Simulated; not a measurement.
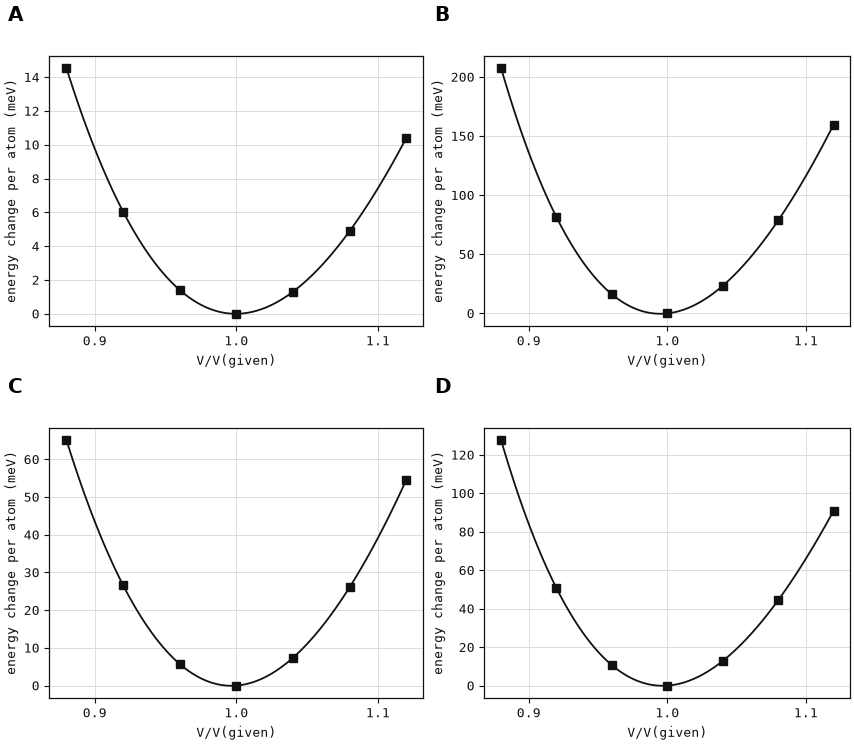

Each panel shows the energy change per atom against V/V(given) for one of these solids: Co, Pm-3m (No. 221), 11.4 Å³/atom; Li, P6/mmm (No. 191), 21.0 Å³/atom; Sc, Fm-3m (No. 225), 25.2 Å³/atom; W, Pm-3m (No. 221), 18.0 Å³/atom.

How it was computed, with an electronic-structure code: plane-wave DFT, scalar-relativistic PAW made under PBE with cores redone for the functional, no dispersion; the given relaxed cell is scaled uniformly, energy at zero smearing counts from the unscaled cell, pressure at the given Fermi-Dirac smearing is positive in compression. Level: r2SCAN, no spin polarisation.

Question: Which panel belongs to which solid?

Answer: A is Li (energy change per atom from 0.00 meV to 14.54 meV, V0 21.02 Å³/atom, B0 12.9 GPa); B is W (energy change per atom from 0 meV to 208 meV, V0 17.94 Å³/atom, B0 224 GPa); C is Sc (energy change per atom from 0.00 meV to 65.11 meV, V0 25.1 Å³/atom, B0 52.5 GPa); D is Co (energy change per atom from 0 meV to 128 meV, V0 11.39 Å³/atom, B0 208 GPa).

For Co, limits of the calculation: held non-magnetic: a magnetic state may lie lower.

Cost: 28 timed runs behind this (r2SCAN equation of state) took 2.6 to 11 s of wall time each (median 5.7 s), on one thread of Intel Xeon Platinum 8259CL (Skylake/Cascade Lake). The hosts were shared, so the times are rough. The program was a development build.
